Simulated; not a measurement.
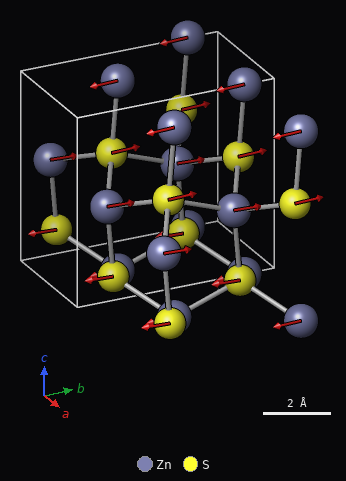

This is a relaxation of a crystal of ZnS (built on the CdTe-36 type type). The starting structure is drawn; red arrows show the displacements (the part carried along by the change of the cell is left out), magnified 10 times.

The picture is a ball-and-stick view of the conventional cell (2 times the calculation's cell), repeated 2 × 1 × 1 with one cell outlined, seen from a free direction. Lengths and directions refer to the drawn axes.

Computed with DFT, PBEsol, plane waves, PAW. (plane-wave cutoff 420 eV; k-point mesh 6 × 6 × 4; occupations fermi dirac; smearing width 0.03 eV; no spin polarisation; cell and atoms relaxed; force threshold 0.01 eV/Å; at most 120 steps)

**What happened in the run?**

The largest moves relative to the cell, 0.10 Å, are those of S atoms. By element the largest moves are S 0.10 Å, Zn 0.10 Å. The volume changes by −1.6 %, with a 3.838 → 3.783 Å (−1.4 %), b 6.562 → 6.551 Å (−0.2 %), c 6.208 → 6.207 Å (0.0 %). Near-neighbour distances that change, for instance: S–Zn 2.339 → 2.323 Å. Bond angles that change, for instance: Zn–S–Zn 104.5° → 109.6°, S–Zn–S 114.4° → 109.7°, S–Zn–S 106.8° → 109.6°. The space group (tolerance 0.01 Å) goes from Cmc2_1 (No. 36) to P6_3mc (No. 186). The energy falls by 6.0 meV per atom in 3 accepted moves (4 points after the start). Largest force component: 0.11 eV/Å at the start, 0.001 eV/Å at the end. Pressure: −1.35 GPa at the start and 0.00 GPa at the end. The SCF was repeated once at an unchanged geometry on a basis and grid sized afresh for the cell, which shifted the energy by 0.1 meV per atom at most.

Timing: the PBEsol relaxation behind this (4 atoms in its input) needed 11 s (wall time) on 2 threads of Arm Neoverse V2, with a peak memory of 0.35 GiB. The command was `dft run input.yaml --threads 2 --pin off --max-ram 2211MiB --backend cpu --events-out ev --progress --plain --runs-dir out`. The host was shared with other jobs. The program was a development build.
